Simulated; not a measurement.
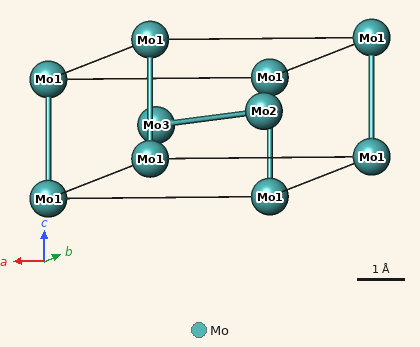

*The structure (ball-and-stick view of the cell of the calculation, seen at an oblique angle; atoms are numbered from 1 in the order of the input).*

## Mo: single-point calculation

The run: single-point calculation of Mo (P6/mmm, 3 atoms in the cell). Method and program: DFT, revPBE, plane waves (420 eV) with PAW, scalar-relativistic, no spin polarisation.

It belongs to a series of runs on one base structure; here: volume × 1.04. Figures and captions count atoms from 1; the log counts them from 0 in places.

Log:
```
Engine: dft, aarch64-unknown-linux-gnu
Pseudopotentials: kind: paw
Pseudopotential: Mo, paw, valence charge 14, recommended cutoff 420 eV (normal), [file]
Functional definition: revPBE
  parameter kappa = 1.245
  parameter beta = 0.06672455060314922
  exchange = pbe_x(kappa = kappa, mu = beta*pi^2/3)
  correlation = pbe_c(beta = beta)
Crystal: 3 atoms, lattice volume = 50.820 Å³
Basis set: ecut = 420 eV, 999 PW (Γ)
Bands: 26, of which v1, the nominal top of the filled ones, is band 21 counted from 1 (20 counted from 0)
Symmetry: 24 space group operations
Space group: P6/mmm (ITA 191), of the structure as read, at distance tolerance 3.7e-5 Å
k-points: 96 of 1134
Non-local potential: Mo, projectors of the file, l = 0: 3, l = 1: 2, l = 2: 2, l = 3: 1
PAW form: soft (Blöchl's): semilocal exchange-correlation on the pseudo side does not see the compensation charge
PAW frozen core: Mo, regenerated for the run's functional, and the local potential with it (the file was generated under x = pbe(κ = 0.804, μ = 0.2195149727645171), c = pbe(β = 0.06672455060314922))
PAW one-centre angular grid: Mo, 590 points (default); XC on 64 Gauss nodes
Initial density: superposition of atomic densities (neutral atoms: chi_scale 0, normalization atom), corrected by the library's trained network
Initial wavefunctions: pseudopotential atomic-orbital guess
Functional: x = revpbe(κ = 1.245, μ = 0.2195149727645171), c = pbe(β = 0.06672455060314922)
SCF iter   1: F=—  HF=-14881.851037 eV  |F-HF|=—  |Δ(HF+E_count)|=         —  Δρ=1.03e-2  dr2=1.22e-1  ethr=1.77e-3  ⟨swp⟩=5.1  Hψ=9826  notcnv=0
preconditioner: auto → none  [metal: Δε(μ)=0.003 eV  Ē_g=3.915 eV  σ=0.100 eV  W_gap=0.01  n_scr=8 (ndim 8)  ℏωp=22.1 eV  f_vac=0.000  D(μ)=4.04/eV (n_scr^D=44)  sad-step TF]
SCF iter   2: F=—  HF=-14881.847743 eV  |F-HF|=—  |Δ(HF+E_count)|=   3.29e-3  Δρ=7.77e-3  dr2=7.90e-2  ethr=2.91e-4  ⟨swp⟩=1.0  Hψ=3264  notcnv=0
SCF iter   3: F=—  HF=-14881.840963 eV  |F-HF|=—  |Δ(HF+E_count)|=   6.78e-3  Δρ=1.30e-3  dr2=6.51e-4  ethr=1.88e-4  ⟨swp⟩=1.6  Hψ=2676  notcnv=0
SCF iter   4: F=—  HF=-14881.840722 eV  |F-HF|=—  |Δ(HF+E_count)|=   2.41e-4  Δρ=4.16e-4  dr2=6.25e-5  ethr=1.55e-6  ⟨swp⟩=2.0  Hψ=4399  notcnv=0
SCF iter   5: F=—  HF=-14881.840725 eV  |F-HF|=—  |Δ(HF+E_count)|=   3.15e-6  Δρ=1.03e-4  dr2=3.34e-6  ethr=1.49e-7  ⟨swp⟩=2.3  Hψ=3425  notcnv=0
SCF iter   6: F=—  HF=-14881.840726 eV  |F-HF|=—  |Δ(HF+E_count)|=   5.11e-7  Δρ=1.90e-5  dr2=1.97e-7  ethr=7.95e-9  ⟨swp⟩=2.6  Hψ=4271  notcnv=0
SCF iter   7: F=-14881.840726 eV  HF=-14881.840726 eV  |F-HF|=5.82e-11  |Δ(HF+E_count)|=   9.10e-9  Δρ=3.17e-6  dr2=2.05e-9  ethr=2.38e-10  ⟨swp⟩=4.0  Hψ=7696  notcnv=0
SCF 1 converged in 7 iterations: F = -14881.840726 eV  dr2 = 2.05e-9
  greatest PAW one-centre occupation: 0.998 electrons in one spin orbital (limit 2), on the Mo atom at site 2 (counted from 0), in its partial waves of l = 0
```

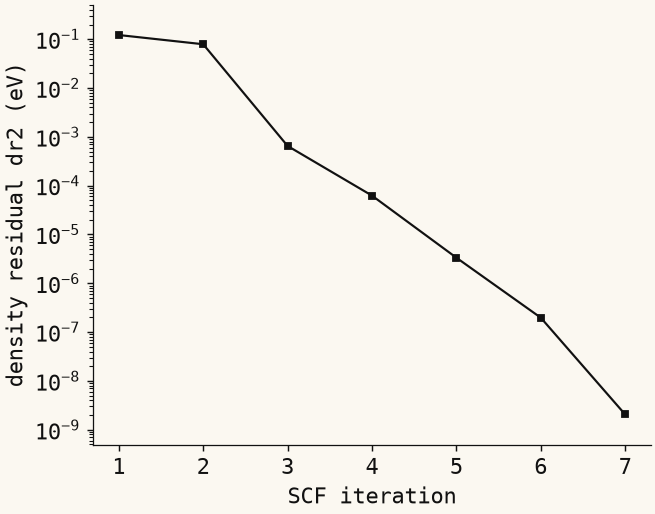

*Convergence of the self-consistent field: density residual dr2 against the SCF iteration.*

The residual falls at every step.

```
SCF converged after 7 iterations
Free energy (F): -14881.840726 eV
Harris-Foulkes:  -14881.840726 eV  (|F-HF|=5.82e-11)
Internal energy: -14881.707372 eV  (E = F + TS)
E sigma→0 (E₀):  -14881.774049 eV
Entropy (-TS):   -0.133354 eV (-44.451 meV/atom)
Fermi energy:    19.084148 eV
--- Per-component energies (eV) ---
  E_band       = -235.905724
  E_kinetic    = 1317.114874
  E_local      = -2555.464934  (includes V_loc(G=0)·N_el)
  E_nonlocal   = 427.418867
  E_hartree    = 844.194317
  E_xc         = -548.174175
  E_vxc        = -683.272800  (∫ρ·V_xc dr)
  E_paw        = -9618.264064  (= ΣΔE_a)
  E_vpaw       = -430.091685  (= ΣTr[D̂ρ^β])
  E_aug_tail   = 0.000138  (compensation charges beyond the density's cutoff)
  E_ewald      = -4748.335630
  E_core_change = -0.196764  (= ΣΔE_core)
  E_smearing   = -0.133354  (= −TS)
  E_closure    = -0.000000  (closes the sum)
  Σ components = -14881.840726   (vs F -14881.840726, Δ=0.00e0)
--- Stress (GPa, compression-positive) ---
       -7.505519       0.000000       0.000000
        0.000000      -7.505519       0.000000
        0.000000       0.000000      -9.713885
  P = ⅓ Tr σ = -8.2416 GPa (-82.416 kbar)
```

This output came from the following input.

Input file:
```yaml
crystal:
  lattice:
    - [4.745786475, 0.0, 0.0]
    - [-2.3728932375, 4.1099716483, 0.0]
    - [0.0, 0.0, 2.6054965727]
  atoms:
    - { symbol: Mo, position: [0.0, 1.0, 0.0] }
    - { symbol: Mo, position: [0.3333333333, 0.6666666667, 0.5] }
    - { symbol: Mo, position: [0.6666666667, 0.3333333333, 0.5] }
hamiltonian:
  xc: revpbe
  pseudopotentials:
    kind: paw
    paw:
      Mo: "pseudopotentials/Mo.paw"
basis:
  ecutwfc: 420
  fft_grid_basis: typed
kpoints:
  mp_grid: { grid: [9, 9, 14], shift: [0, 0, 0] }
magnetization:
  spin_polarized: false
scf:
  occupations: { method: fermi_dirac, width: 0.1 }
  lower_state_search: "off"
output:
  stress: true
```

Key numbers:

| quantity | value |
| --- | --- |
| outcome | converged |
| space group (tolerance 0.01 Å) | P6/mmm (191) |
| electrons treated | 42 |
| free energy | −14881.8407 eV |
| Fermi energy | 19.084 eV |
| pressure | −8.24 GPa |
| hardware | 2 threads of an Arm (aarch64) CPU, shared host |
| wall time | 2.8 s (CPU time 5.2 s) |
| peak memory | 0.36 GiB |

Remarks:

The cell is under a tension of 8.2 GPa at this level, so it is not at its volume of zero pressure.
